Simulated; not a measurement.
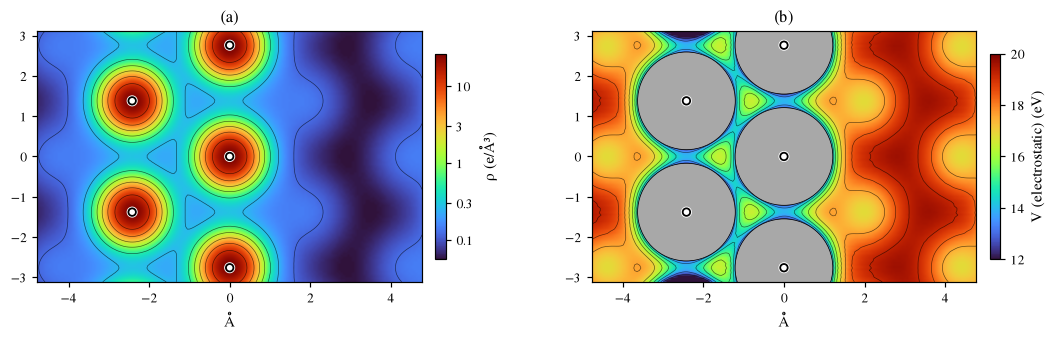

Cd. (a) valence charge density (pseudo); (b) electrostatic potential energy of an electron on the (100) plane of the conventional cell. Circles mark the nuclei in the plane (Cd). Grey discs cover the atomic cores in the potential map.

Space group C2/c; set up as Cd, beta-Sn type; a generated structure, not necessarily the stable one; changed on purpose from its base cell (volume × 0.92); computed pressure about 7 GPa in this cell.

Method: DFT, LDA (PW92), plane waves (420 eV) with PAW, scalar-relativistic.

In a PAW calculation such maps are meaningful between the atoms, not at the nuclei.

```yaml
crystal:
  lattice:
    - [-0.56650, -0.56650, 3.07539]
    - [6.26027, -6.26027, 0.00000]
    - [1.92059, 1.92059, 0.50016]
  atoms:
    - { symbol: Cd, position: [0.00000, 0.13670, 0.75000] }
    - { symbol: Cd, position: [0.50000, 0.63670, 0.75000] }
    - { symbol: Cd, position: [0.00000, 0.86330, 0.25000] }
    - { symbol: Cd, position: [0.50000, 0.36330, 0.25000] }
```

> Read the bonding off the picture.

Atoms in the plane: Cd.
Cd–Cd (2.76 Å): ρ is about 0.29 e/Å³ halfway.
Between the atoms the lowest density in this plane is 0.06 e/Å³.
Outside the cores the potential energy rises away from the atoms and is highest about 2.2 Å from the nearest atoms; its zero is arbitrary.

Time and hardware: the run behind this (2 atoms in its input) took 32 s of wall time on 2 threads of Intel Xeon Platinum 8259CL (Skylake/Cascade Lake). The host was shared, and the program was a development build.
